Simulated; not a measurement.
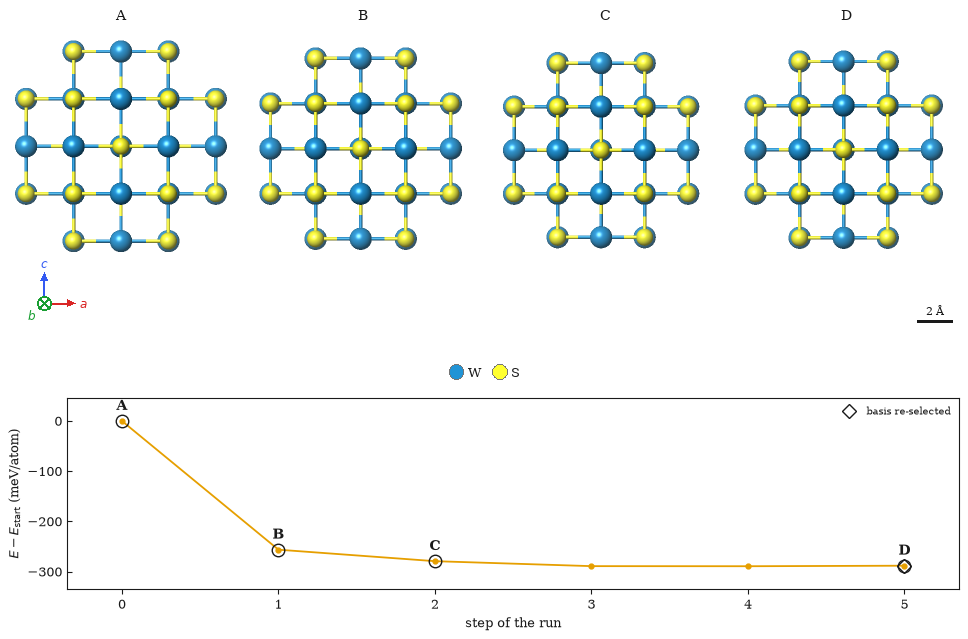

Frames of a relaxation of crystalline WS (built on the rock salt type), marked on the history of the run. Style: ball-and-stick. Shown: the conventional cell (4 times the calculation's cell), along the b axis. Lengths and directions refer to the drawn axes.

Case: no spin polarisation.

Computed with DFT r2SCAN+U, scalar-relativistic, plane waves, PAW. (plane-wave cutoff 500 eV; k-point mesh 14 × 14 × 14; occupations gaussian; smearing width 0.1 eV; U W 6.2 eV; no spin polarisation; cell and atoms relaxed; force threshold 0.01 eV/Å; at most 60 steps)

Describe the path.

Answer. Over 4 accepted moves (5 points after the start) the energy falls by 288 meV per atom. All forces vanish by symmetry, so only the cell relaxes. Pressure: −18.73 GPa at the start and −0.03 GPa at the end. At 1 point the geometry stayed and the basis and grid were re-selected for the new cell (energy shift of 1.1 meV per atom at most each time). The atoms keep their places relative to the cell (all moves are under 0.005 Å). Cell: a = b = c 5.460 → 5.076 Å (−7.0 %). Volume −19.7 %. Near-neighbour distances that change, for instance: S–W 2.730 → 2.538 Å. The space group stays Fm-3m (No. 225). Energy changes below include the shifts from bases selected anew. From step 0 to 1: volume −13.9 %, energy −256 meV per atom. From step 1 to 2: volume −10.1 %, energy −22.9 meV per atom. From step 2 to 5: volume +3.8 %, energy −9.0 meV per atom.

Run time: the r2SCAN+U cell relaxation behind this (2 atoms in its input) took 1.9 min on one thread of Intel Xeon at 2.5 GHz (Skylake/Cascade Lake), with a peak memory of 0.58 GiB. The command was `dft run input.yaml --threads 1 --pin off --max-ram 2560MiB --backend cpu --events-out ev --progress --plain --runs-dir out`. The host was shared, so the time is rough. The program was a development build.
